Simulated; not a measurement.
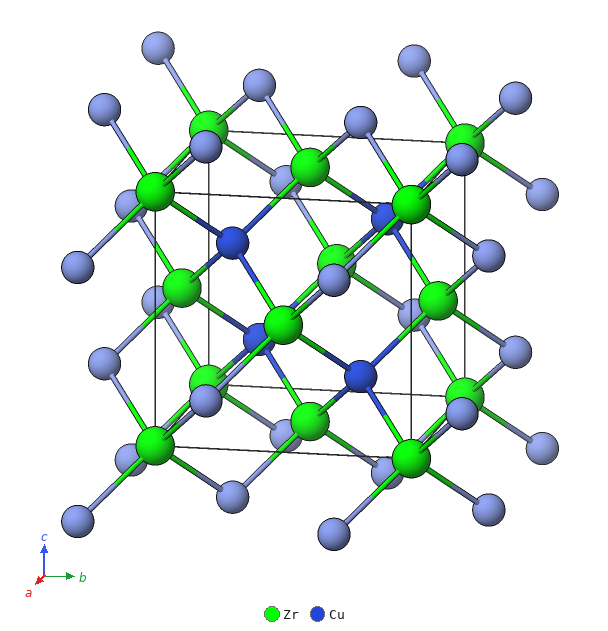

Shown here is a ball-and-stick view of the crystal, taken slightly off an axis. The lines enclose the conventional unit cell; boundary atoms appear with their images. Bonded atoms from the next cells complete the picture, in fainter colours. Cell: a = 5.83 Å, b = 5.83 Å, c = 5.83 Å, α = 90.00°, β = 90.00°, γ = 90.00°.

The structure comes from a structure type filled with these elements by a generator (whether the compound takes this form wasn't checked). Earlier steps of the study may have refined or changed the cell and positions. It was the input of a calculation with the program.

State composition, symmetry and coordination.

Composition: ZrCu. The lattice is face-centred cubic and the space group F-43m (No. 216). The structure is of the kind named zinc blende (sphalerite type). It has 8 atoms to the cell (4 Zr, 4 Cu). Zr is coordinated by four Cu in a tetrahedral arrangement at about 2.5 Å. Each Cu has four Zr in a tetrahedral arrangement at about 2.5 Å. The bonds build a three-dimensional framework.

Level of theory and settings: DFT PBE, scalar-relativistic, plane waves, PAW, 420 eV cutoff, k-points about 0.12 Å⁻¹ apart, Gaussian smearing of 0.1 eV, no spin polarisation.

Metal or not?

No gap: in this calculation bands cross the Fermi level.

What charge does Bader's analysis assign to each element?

Zr +1.26 e; Cu -1.26 e.

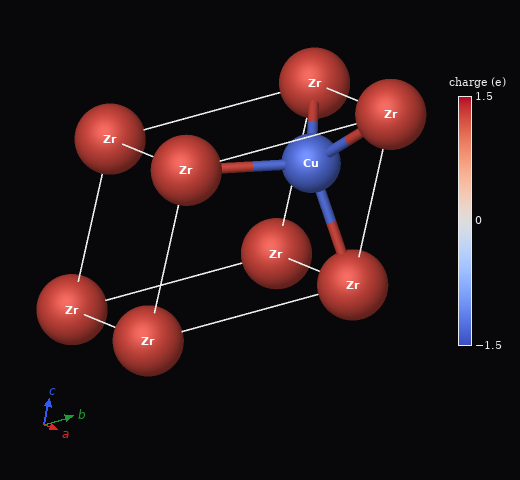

The atoms coloured by those charges. The run's cell of 2 atoms is drawn, so axes and origin can differ from the first picture.

Has the structure come to rest?

Yes. All forces vanish to within 0.01 eV/Å. The pressure is 0.0 GPa, close to zero.

The PBE single point behind this (2 atoms in its input) needed 58 s on one thread of Arm Neoverse V1, with a peak memory of 0.45 GiB. The command was `dft run input.yaml --threads 1 --pin off --max-ram 2048MiB --backend cpu --events-out ev --progress --plain --runs-dir out`. The host was shared, so the time is rough. The program was a development build.
